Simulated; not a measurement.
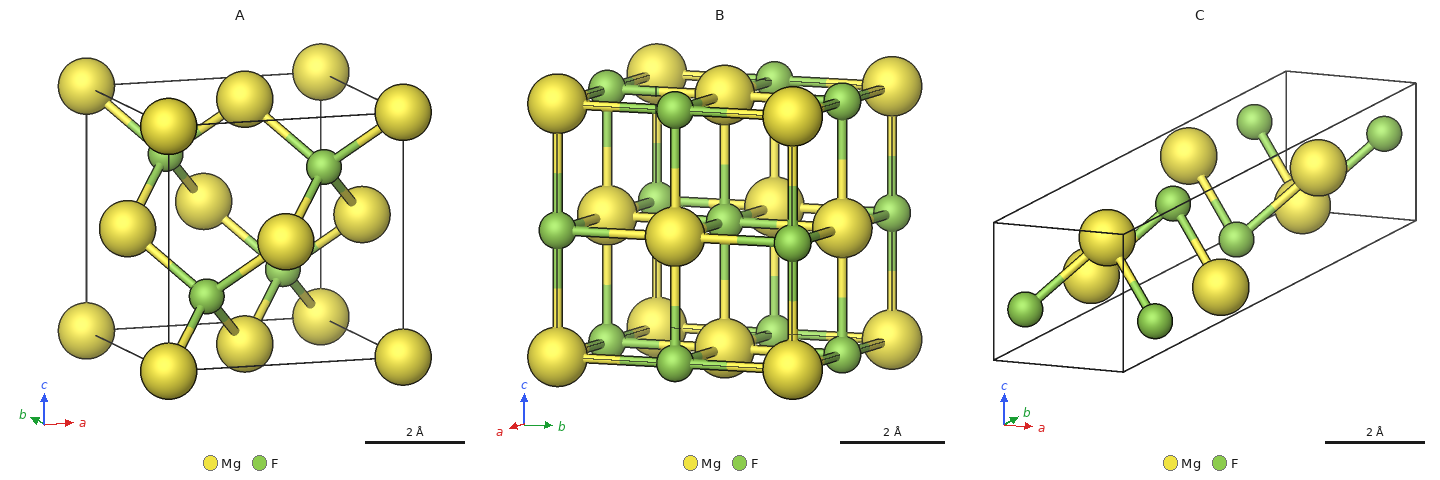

Three structures of MgF, each relaxed to rest (conventional cells in solid outline, small ones repeated, each panel with its own scale). Method: DFT PBE, scalar-relativistic, plane waves, PAW, without spin polarisation.

What are the structures shown?

A: zinc blende (sphalerite type), F-43m; B: rock salt (NaCl type), Fm-3m; C: 8 atoms a cell on a base-centred orthorhombic lattice, Cmcm.

Which of these is lowest in energy, and how far above it do the others lie?

C, then A (+121 meV/atom) and B (+340 meV/atom), energies at zero smearing.

Collect the results in a table.

| panel | structure | E − E(lowest) (meV/atom) | volume (Å³/atom) | gap (eV) |
| --- | --- | --- | --- | --- |
| C | Cmcm | 0 | 15.7 | metal |
| A | F-43m | 121 | 16.2 | metal |
| B | Fm-3m | 340 | 14.9 | metal |

Some of these may be structure types tried for this composition rather than known phases, and the most stable form need not be among them. Gaps are taken on the k-mesh, the band path or extra points of each run.

Timing: 3 timed runs behind this (PBE cell relaxation; inputs of 2 to 4 atoms) took 11 s to 8 min of wall time each, on one thread of Arm Neoverse V2. The hosts were shared with other jobs. The program was a development build.
